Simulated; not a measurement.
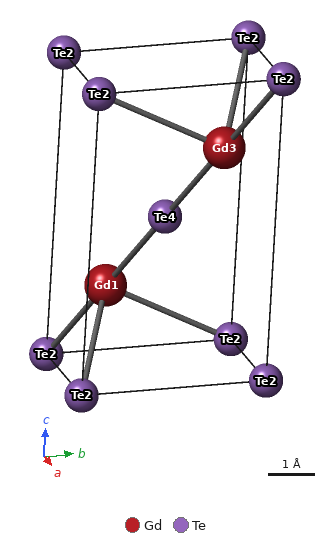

*The input geometry (ball-and-stick view of the reduced cell, seen slightly off an axis; atoms are numbered from 1 in the order of the input).*

**Geometry relaxation, with input and output: GdTe (part 1 of 2)**

System: GdTe (4 atoms in the cell).
Method: DFT PBE+U, scalar-relativistic, plane waves, PAW, Ueff = 6 eV on Gd f, spin-polarised.

The structure was built on a prototype by a generator; it need not be a known phase. It belongs to a series of runs on one base structure; here: volume 30.343 Å³/atom. Figures and captions count atoms from 1; the log counts them from 0 in places.

Input
```yaml
crystal:
  lattice:
    - [0.0, 3.1190158714, 3.1190158714]
    - [3.1190158714, 0.0, 3.1190158714]
    - [6.2380317427, 6.2380317427, 0.0]
  atoms:
    - { symbol: Gd, position: [0.5, 0.5, 0.25], spin: 7.94 }
    - { symbol: Te, position: [0.0, 0.0, 0.0] }
    - { symbol: Gd, position: [0.5, 0.5, 0.75], spin: -7.94 }
    - { symbol: Te, position: [0.0, 0.0, 0.5] }
basis:
  ecutwfc: 420
  ecutrho_ratio: 4
kpoints:
  mp_grid: { grid: [8, 8, 4] }
hamiltonian:
  xc: pbe
  hubbard:
    sites:
      - { species: Gd, l: f, u_eff: 6.0, starting_ns: start.occupation_matrices }
    ns_hold: { iters: 6 }
scf:
  occupations: { method: gaussian, width: 0.05 }
  lower_state_search: "off"
output:
  forces: true
  stress: true
  eigenvalues: true
  populations: true
magnetization:
  spin_polarized: true
relax:
  f_tol: 0.01
  max_steps: 40
  cell: { stress_tol: 0.1, fix: [volume] }
```

Machine: 2 threads of Arm Neoverse V1, 24 GiB of memory available, shared host.

Run as:
```bash
dft run input.yaml --threads 2 --pin off --max-ram 2662MiB --backend cpu --events-out ev --progress --plain --runs-dir out
```

The program's output
```
Gd: projections on atomic orbitals take those of the free atom [Kr 4d10] 4f7 5s2 5p6 5d1 6s2, of charge +0.00 (hamiltonian.pseudopotentials.projection_atoms); the dataset's partial waves leave at most 2.5e-4 of an orbital's norm unspanned inside its sphere
Te: projections on atomic orbitals take those of the free atom [Kr] 4d10 5s2 5p4, of charge +0.00 (hamiltonian.pseudopotentials.projection_atoms); the dataset's partial waves leave at most 7.8e-6 of an orbital's norm unspanned inside its sphere
hamiltonian.hubbard.sites[].starting_ns: atoms 0, 2 take their starting occupation matrices from start.occupation_matrices, whose run converged (SHA-256 )
Engine: dft, aarch64-unknown-linux-gnu
Pseudopotentials: kind: paw
Pseudopotential: Gd, paw, valence charge 18, recommended cutoff 420 eV (normal), Gd.paw
Pseudopotential: Te, paw, valence charge 16, recommended cutoff 420 eV (normal), Te.paw
Functional definition: PBE
  parameter kappa = 0.804
  parameter beta = 0.06672455060314922
  exchange = pbe_x(kappa = kappa, mu = beta*pi^2/3)
  correlation = pbe_c(beta = beta)
Crystal: 4 atoms, lattice volume = 121.370 Å³
Basis set: ecut = 420 eV, 2413 PW (Γ), exchange–correlation on 60×60×120 points (8 copies of the dense FFT grid, shifted against one another)
Bands: 51, of which v1, the nominal top of the filled ones, is band 34 counted from 1 (33 counted from 0)
Symmetry: 12 space group operations
Space group: R-3m (ITA 166), of the structure as read, at distance tolerance 5.0e-5 Å
Magnetic group: BNS 166.102 (UNI 1332), of the structure as read, at distance tolerance 5.0e-5 Å
k-points: 35 of 256
Non-local potential: Gd, projectors of the file, l = 0: 3, l = 1: 2, l = 2: 2, l = 3: 3
Non-local potential: Te, projectors of the file, l = 0: 2, l = 1: 2, l = 2: 2, l = 3: 2
PAW form: soft (Blöchl's): semilocal exchange-correlation on the pseudo side does not see the compensation charge
PAW one-centre angular grid: Gd, 590 points (default); XC on 64 Gauss nodes
PAW one-centre angular grid: Te, 590 points (default); XC on 64 Gauss nodes
Initial density: superposition of atomic densities (chi_scale 0.1, normalization cell, long waves kept (reshape's long-wave potential 0.00 eV rms))
Starting moments: Σ|m| = 15.88 μB on 2 of 4 sites
Starting magnetic order: antiferromagnet; a translation exchanges its spin sublattices: spin-degenerate at every k-point
Initial wavefunctions: pseudopotential atomic-orbital guess
Functional: x = pbe(κ = 0.804, μ = 0.2195149727645171), c = pbe(β = 0.06672455060314922)
SCF iter   1: F=—  HF=-32624.437332 eV  |F-HF|=—  |Δ(HF+E_count)|=         —  Δρ=1.78e-1 (↑1.78e-1 ↓1.78e-1)  dr2=3.11e0  dr2_m=3.47e1  M=0.000 μB ∫|m|=16.118 μB  β_m=1.00  ethr=3.10e-3  ⟨swp⟩=6.2  Hψ=6638  notcnv=0  defer=1
preconditioner: auto → Resta (q_TF=auto, 2.477 Å⁻¹)  ε∞=6.1  [insulator: Δε(μ)=0.050 eV  Ē_g=8.440 eV  σ=0.050 eV  W_gap=0.51  n_scr=28 (ndim 8)  ℏωp=19.1 eV  f_vac=0.000  D(μ)=3.08/eV (n_scr^D=22)  ε∞_Penn≈6.1]
spin=Collinear: Resta preconditioning applied to the charge; magnetization (m = ρ↑ − ρ↓) channel mixes plain (no charge-response kernel on spin).
SCF iter   2: F=—  HF=-32618.070102 eV  |F-HF|=—  |Δ(HF+E_count)|=    6.37e0  Δρ=1.92e-2 (↑1.92e-2 ↓1.92e-2)  dr2=1.20e0  dr2_m=1.74e-1  M=0.000 μB ∫|m|=15.464 μB  β_m=0.30  ethr=3.10e-3  ⟨swp⟩=2.7  Hψ=3679  notcnv=0  defer=247
preconditioner: auto → Kerker (q_TF=auto, 2.477 Å⁻¹)  [metal: Δε(μ)=0.030 eV  Ē_g=8.678 eV  σ=0.050 eV  W_gap=0.31  n_scr=28 (ndim 8)  ℏωp=19.1 eV  f_vac=0.000  D(μ)=4.82/eV (n_scr^D=36)]
spin=Collinear: Kerker preconditioning applied to the charge; magnetization (m = ρ↑ − ρ↓) channel mixes plain (no charge-response kernel on spin).
SCF iter   3: F=—  HF=-32624.281537 eV  |F-HF|=—  |Δ(HF+E_count)|=    6.21e0  Δρ=1.14e-2 (↑1.14e-2 ↓1.14e-2)  dr2=2.75e-2  dr2_m=1.34e-1  M=0.000 μB ∫|m|=15.324 μB  β_m=0.30  ethr=1.77e-3  ⟨swp⟩=3.5  Hψ=3813  notcnv=0  defer=249
SCF iter   4: F=—  HF=-32627.030491 eV  |F-HF|=—  |Δ(HF+E_count)|=    2.75e0  Δρ=7.78e-3 (↑7.78e-3 ↓7.78e-3)  dr2=1.53e-2  dr2_m=6.50e-2  M=0.000 μB ∫|m|=15.261 μB  β_m=0.30  ethr=4.04e-5  ⟨swp⟩=3.7  Hψ=3692  notcnv=0  defer=317
SCF iter   5: F=—  HF=-32628.281753 eV  |F-HF|=—  |Δ(HF+E_count)|=    1.25e0  Δρ=5.33e-3 (↑5.33e-3 ↓5.33e-3)  dr2=3.39e-3  dr2_m=3.08e-2  M=0.000 μB ∫|m|=15.230 μB  β_m=0.30  ethr=2.25e-5  ⟨swp⟩=4.2  Hψ=3781  notcnv=0  defer=343
SCF iter   6: F=—  HF=-32628.874931 eV  |F-HF|=—  |Δ(HF+E_count)|=   5.93e-1  Δρ=3.93e-3 (↑3.93e-3 ↓3.93e-3)  dr2=1.18e-3  dr2_m=1.64e-2  M=0.000 μB ∫|m|=15.197 μB  β_m=0.30  ethr=4.98e-6  ⟨swp⟩=2.9  Hψ=3096  notcnv=0  defer=356
SCF iter   7: F=—  HF=-32629.161970 eV  |F-HF|=—  |Δ(HF+E_count)|=   2.87e-1  Δρ=2.73e-3 (↑2.73e-3 ↓2.73e-3)  dr2=9.98e-4  dr2_m=7.87e-3  M=0.000 μB ∫|m|=15.165 μB  β_m=0.30  ethr=1.73e-6  ⟨swp⟩=2.8  Hψ=3085  notcnv=0  defer=359
Mixer restart at iter 7: flushing history
spin-set hold released at iteration 7 (site moments contracting): the magnetisation degrees of freedom join the quasi-Newton model from the next iteration; the mixer history was flushed
SCF iter   8: F=—  HF=-32629.304610 eV  |F-HF|=—  |Δ(HF+E_count)|=         —  Δρ=1.81e-3 (↑1.81e-3 ↓1.81e-3)  dr2=4.48e-4  dr2_m=3.43e-3  M=0.000 μB ∫|m|=15.142 μB  β_m=0.30  ethr=1.47e-6  ⟨swp⟩=3.2  Hψ=3043  notcnv=0  defer=366
SCF iter   9: F=—  HF=-32629.375833 eV  |F-HF|=—  |Δ(HF+E_count)|=   7.12e-2  Δρ=1.23e-3 (↑1.23e-3 ↓1.23e-3)  dr2=2.51e-4  dr2_m=1.57e-3  M=0.000 μB ∫|m|=15.123 μB  β_m=0.64  ethr=6.59e-7  ⟨swp⟩=2.9  Hψ=3001  notcnv=0  defer=363
SCF iter  10: F=—  HF=-32629.447413 eV  |F-HF|=—  |Δ(HF+E_count)|=   7.16e-2  Δρ=2.60e-4 (↑2.60e-4 ↓2.60e-4)  dr2=5.81e-5  dr2_m=6.93e-5  M=0.000 μB ∫|m|=15.069 μB  β_m=0.82  ethr=3.69e-7  ⟨swp⟩=3.7  Hψ=4022  notcnv=0  defer=363
SCF iter  11: F=—  HF=-32629.447533 eV  |F-HF|=—  |Δ(HF+E_count)|=   1.21e-4  Δρ=9.88e-5 (↑9.88e-5 ↓9.88e-5)  dr2=2.49e-5  dr2_m=8.05e-6  M=0.000 μB ∫|m|=15.060 μB  β_m=0.91  ethr=8.54e-8  ⟨swp⟩=2.0  Hψ=3052  notcnv=0  defer=365
SCF iter  12: F=—  HF=-32629.447554 eV  |F-HF|=—  |Δ(HF+E_count)|=   2.11e-5  Δρ=3.91e-5 (↑3.91e-5 ↓3.91e-5)  dr2=3.86e-6  dr2_m=6.86e-7  M=0.000 μB ∫|m|=15.054 μB  β_m=0.80  ethr=3.66e-8  ⟨swp⟩=2.1  Hψ=2619  notcnv=0  defer=365
SCF iter  13: F=—  HF=-32629.447554 eV  |F-HF|=—  |Δ(HF+E_count)|=   3.86e-7  Δρ=1.42e-5 (↑1.42e-5 ↓1.42e-5)  dr2=1.29e-6  dr2_m=9.20e-8  M=0.000 μB ∫|m|=15.052 μB  β_m=0.89  ethr=5.68e-9  ⟨swp⟩=2.0  Hψ=2636  notcnv=0  defer=365
SCF iter  14: F=—  HF=-32629.447554 eV  |F-HF|=—  |Δ(HF+E_count)|=   2.46e-7  Δρ=4.52e-6 (↑4.52e-6 ↓4.52e-6)  dr2=1.66e-7  dr2_m=5.22e-9  M=0.000 μB ∫|m|=15.052 μB  β_m=0.94  ethr=1.89e-9  ⟨swp⟩=2.0  Hψ=2633  notcnv=0  defer=365
SCF iter  15: F=-32629.447554 eV  HF=-32629.447554 eV  |F-HF|=2.02e-9  |Δ(HF+E_count)|=   1.45e-8  Δρ=1.25e-6 (↑1.25e-6 ↓1.25e-6)  dr2=1.46e-8  dr2_m=3.52e-11  M=0.000 μB ∫|m|=15.051 μB  ethr=1.47e-10  ⟨swp⟩=12.8  Hψ=9905  notcnv=0
SCF 1 converged in 15 iterations: F = -32629.447554 eV  dr2 = 1.46e-8
  greatest PAW one-centre occupation: 0.998 electrons in one spin orbital (limit 2), on the Gd atom at site 2 (counted from 0), in its partial waves of l = 0
relax step   1: F+E_penalty+E_count = -32629.44755431 eV  Δ(F+E_penalty+E_count) = +0.000e0 eV  max|allowed force component| = 3.576e-29 eV/Å  Δτ_max = 0.0000 Å  P = -0.000 GPa  Ω = 121.370 Å³  fix = [volume]  reactions: volume -0.000 GPa  (15 SCF iters, dr2 threshold 1.00e-7 eV, accepted)
Initial density: handed on by an earlier stage of this run
Starting moments: Σ|m| = 15.88 μB on 2 of 4 sites; this step starts from the density that it was given
Initial wavefunctions: pseudopotential atomic-orbital guess (no wavefunctions were taken with the density)
iter 1 solved again at ethr=1.53e-8 eV; its pass at ethr=3.10e-3 eV (dr2=1.04e-5 eV) is discarded
SCF iter   1: F=—  HF=-32629.447554 eV  |F-HF|=—  |Δ(HF+E_count)|=         —  Δρ=1.27e-6 (↑1.27e-6 ↓1.27e-6)  dr2=1.45e-8  dr2_m=2.88e-11  M=0.000 μB ∫|m|=15.051 μB  β_m=0.30  ethr=1.53e-8  ⟨swp⟩=4.5  Hψ=12898  notcnv=0
preconditioner: auto → Kerker (q_TF=auto, 2.477 Å⁻¹)  [metal: Δε(μ)=0.018 eV  Ē_g=9.353 eV  σ=0.050 eV  W_gap=0.19  n_scr=28 (ndim 8)  ℏωp=19.1 eV  f_vac=0.000  D(μ)=4.43/eV (n_scr^D=28)]
spin=Collinear: Kerker preconditioning applied to the charge; magnetization (m = ρ↑ − ρ↓) channel mixes plain (no charge-response kernel on spin).
SCF iter   2: F=—  HF=-32629.447554 eV  |F-HF|=—  |Δ(HF+E_count)|=   2.14e-9  Δρ=1.06e-6 (↑1.06e-6 ↓1.06e-6)  dr2=1.09e-8  dr2_m=2.23e-11  M=0.000 μB ∫|m|=15.051 μB  β_m=0.65  ethr=2.14e-11  ⟨swp⟩=3.0  Hψ=3299  notcnv=0
SCF iter   3: F=—  HF=-32629.447554 eV  |F-HF|=—  |Δ(HF+E_count)|=  1.31e-10  Δρ=3.73e-7 (↑3.73e-7 ↓3.73e-7)  dr2=8.07e-10  dr2_m=2.23e-11  M=0.000 μB ∫|m|=15.051 μB  β_m=0.63  ethr=1.60e-11  ⟨swp⟩=2.6  Hψ=2307  notcnv=0
SCF iter   4: F=—  HF=-32629.447554 eV  |F-HF|=—  |Δ(HF+E_count)|=  1.02e-10  Δρ=1.89e-7 (↑1.89e-7 ↓1.89e-7)  dr2=1.41e-10  dr2_m=5.27e-12  M=0.000 μB ∫|m|=15.051 μB  β_m=0.68  ethr=1.19e-12  ⟨swp⟩=2.0  Hψ=2976  notcnv=0
SCF iter   5: F=—  HF=-32629.447554 eV  |F-HF|=—  |Δ(HF+E_count)|=  6.91e-11  Δρ=7.80e-8 (↑7.80e-8 ↓7.80e-8)  dr2=1.47e-11  dr2_m=1.38e-12  M=0.000 μB ∫|m|=15.051 μB  β_m=0.82  ethr=1.00e-12  ⟨swp⟩=1.0  Hψ=1785  notcnv=0
SCF iter   6: F=—  HF=-32629.447554 eV  |F-HF|=—  |Δ(HF+E_count)|=  3.64e-12  Δρ=2.22e-8 (↑2.22e-8 ↓2.22e-8)  dr2=1.65e-12  dr2_m=1.13e-13  M=0.000 μB ∫|m|=15.051 μB  β_m=0.86  ethr=1.00e-12  ⟨swp⟩=1.0  Hψ=1785  notcnv=0
SCF iter   7: F=-32629.447554 eV  HF=-32629.447554 eV  |F-HF|=1.09e-11  |Δ(HF+E_count)|=  3.64e-12  Δρ=5.02e-9 (↑5.02e-9 ↓5.02e-9)  dr2=1.28e-13  dr2_m=5.42e-15  M=0.000 μB ∫|m|=15.051 μB  ethr=1.00e-12  ⟨swp⟩=2.4  Hψ=4705  notcnv=0
SCF 2 converged in 7 iterations: F = -32629.447554 eV  dr2 = 1.28e-13
relax step   2: F+E_penalty+E_count = -32629.44755431 eV  Δ(F+E_penalty+E_count) = -2.139e-9 eV  max|allowed force component| = 1.031e-28 eV/Å  Δτ_max = 0.0000 Å  P = -0.000 GPa  Ω = 121.370 Å³  fix = [volume]  reactions: volume -0.000 GPa  stress off target by 7.22e-2 GPa on what of the cell is left free  SCF on the basis re-selected at this cell (its energy is not comparable with the rows above)  (7 SCF iters)
```

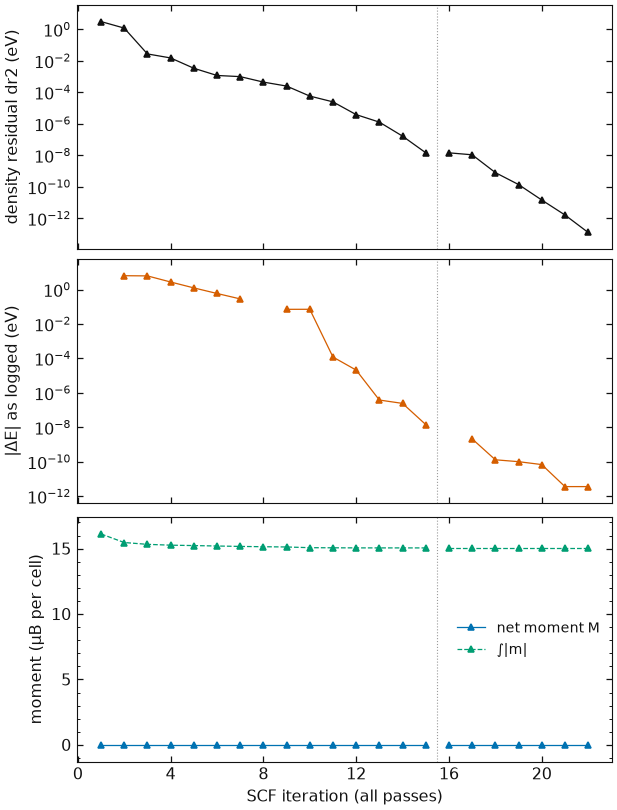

*Convergence of the self-consistent field: density residual dr2, size of the energy change and magnetic moment against the SCF iteration. The dotted lines part the SCF passes of the relaxation: geometry steps, rejected trials and re-solves on a re-selected basis.*

The passes take 15 and 7 iterations. The net moment stays at 0.0 μB per cell.

Time and hardware: the PBE+U fixed-volume relaxation behind this (4 atoms in its input) took 30 s of wall time on 2 threads of Arm Neoverse V1. The machine was shared, and the program was a development build.
